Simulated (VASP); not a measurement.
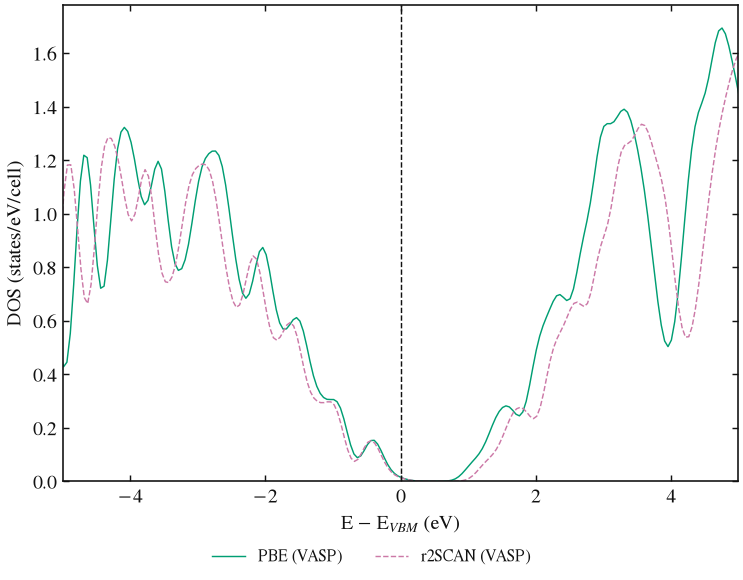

Total densities of states of BAs, space group Imm2, 2 atoms in the cell, zincblende type, shear (xy) strain −2.9%, by two methods on the same cell. The curves are built from the levels of the k mesh with Gaussians 0.3 eV wide, which also blur the band edges. Each is counted from its own valence-band top.

How do the methods compare?

Answer. PBE (VASP) gives a gap of 1.00 eV and r2SCAN (VASP) gives a gap of 1.18 eV. In the window shown, the tallest filled peak lies at −4.1 eV in PBE (VASP) and −4.3 eV in r2SCAN (VASP).

Settings. PBE (VASP): DFT, PBE, plane waves, PAW, 10×10×10 k mesh, 520 eV cutoff (VASP 6.6.1). r2SCAN (VASP): DFT, r2SCAN, plane waves, PAW, 10×10×10 k mesh, 520 eV cutoff (VASP 6.6.1).

Timing: of two timed runs behind this (inputs of 2 atoms), the shorter took 24 s of wall time and the longer 1.7 min, on one MPI rank of Intel Xeon 6975P-C. The hosts were shared with other jobs.
